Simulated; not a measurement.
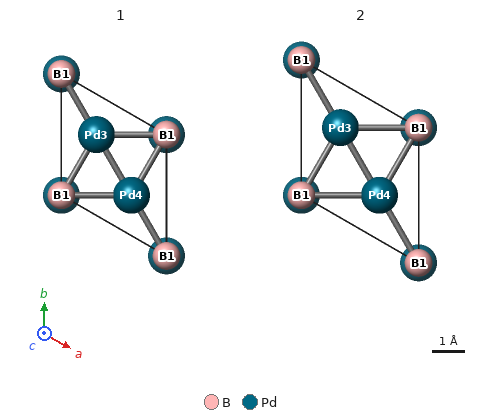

Two geometries of crystalline BPd3 (a generated structure, set up in P6/mmm) (coarse preliminary run), drawn at one scale. One is the start of a relaxation, the other its converged end. Style: ball-and-stick. Shown: the cell of the calculation, along the c axis.

Theory: DFT PBE, scalar-relativistic, plane waves, PAW. (plane-wave cutoff 420 eV; k-point mesh 6 × 6 × 4; occupations gaussian; smearing width 0.1 eV; no spin polarisation; cell and atoms relaxed; force threshold 0.04 eV/Å; at most 70 steps)

### Which of the two is the end point?

Structure 2 is the relaxed one. No atom moves by more than 0.005 Å relative to the cell. The drawn cell changes as follows: a = b 3.822 → 4.260 Å (+11.5 %), c 4.081 → 4.012 Å (−1.7 %); the volume changes by +22.1 %. Some distances before and after: Pd–Pd 2.207 → 2.460 Å, B–Pd 2.207 → 2.460 Å, B–Pd 2.041 → 2.006 Å. The space group stays P6/mmm (No. 191). After 5 accepted moves (7 points after the start) the energy has fallen by 2.388 eV per cell of the calculation. All forces vanish by symmetry, so only the cell relaxes. The pressure goes from 56.38 to 0.05 GPa. The SCF was repeated twice at an unchanged geometry on a basis and grid sized afresh for the cell, which shifted the energy by 27.2 meV per cell of the calculation at most.

Limits of the set-up: the k-point mesh may be coarse for a cell with partly filled bands.

The PBE cell relaxation behind this (4 atoms in its input) took 73 s of wall time on one thread of Intel Xeon at 2.5 GHz (Skylake/Cascade Lake), with a peak memory of 0.37 GiB. The command was `dft run input.yaml --threads 1 --pin off --max-ram 2560MiB --backend cpu --events-out ev --progress --plain --runs-dir out`. The host was shared, so the time is rough. The program was a development build.
